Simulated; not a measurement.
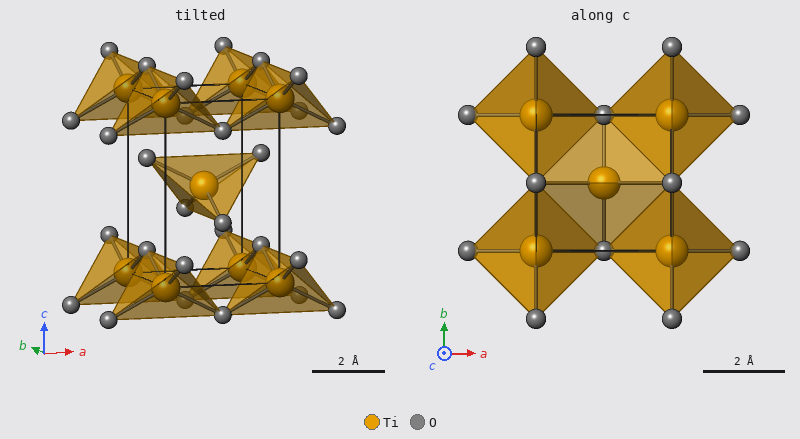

We look at a polyhedral model of the crystal slightly off an axis and along the c axis. One conventional unit cell is framed, with atoms on its boundary repeated. Some atoms of the next cells are drawn as well.

TiO2, space group P4_2/nmc (No. 137), a = 3.367 Å, b = 3.367 Å, c = 5.205 Å, α = 90.00°, β = 90.00°, γ = 90.00°. Provenance: a structure type filled with these elements by a generator (whether the compound takes this form wasn't checked). Earlier steps of the study may have refined or changed the cell and positions. A calculation with the program used it as input.

This one geometry was computed with an electronic-structure code (DFT, plane waves, PAW) at four levels of theory: PBE0, HSE06, PBE and r2SCAN. It was relaxed beforehand with r2SCAN.

Question: Which level gives the highest pressure at this volume, and what does that say about its equilibrium volume?

Answer: Highest: PBE (5.7 GPa), which points to the largest equilibrium volume. Lowest, with the smallest volume: PBE0 (-3.1 GPa) and HSE06 (-3.0 GPa). Levels within 0.5 GPa of each other can't be told apart.

Question: How does the band gap change with the level of theory?

Answer: PBE: a gap of 2.54 eV, indirect; r2SCAN: a gap of 2.94 eV, indirect; HSE06: a gap of 4.06 eV, indirect; PBE0: a gap of 4.81 eV, indirect.

Question: Collect the results in a table.

Answer:
| level | cutoff (eV) | k-mesh of the run's cell | gap (eV) | pressure (GPa) |
| --- | --- | --- | --- | --- |
| PBE0 | 420 | 4×4×4 | 4.81 | -3.1 |
| HSE06 | 420 | 4×4×4 | 4.06 | -3.0 |
| PBE | 420 | 8×8×6 | 2.54 | 5.7 |
| r2SCAN | 500 | 8×8×6 | 2.94 | 0.0 |

Gaps are taken on the k-mesh, the band path or extra points of each run.

Wall times with 6 atoms in the input: PBE band structure, 2.9 s on 2 threads; r2SCAN single point, 5.6 s on 2 threads; PBE0 single point, 22 s on one NVIDIA H100 GPU, with 2 threads; HSE06 single point, 28 s on one NVIDIA H100 GPU, with 2 threads. They ran on 2 threads of AMD EPYC 7R13 (Zen 3), plus one NVIDIA H100 GPU for 2 of the runs. This isn't a like-for-like benchmark. The hosts were shared, and the program was a development build.
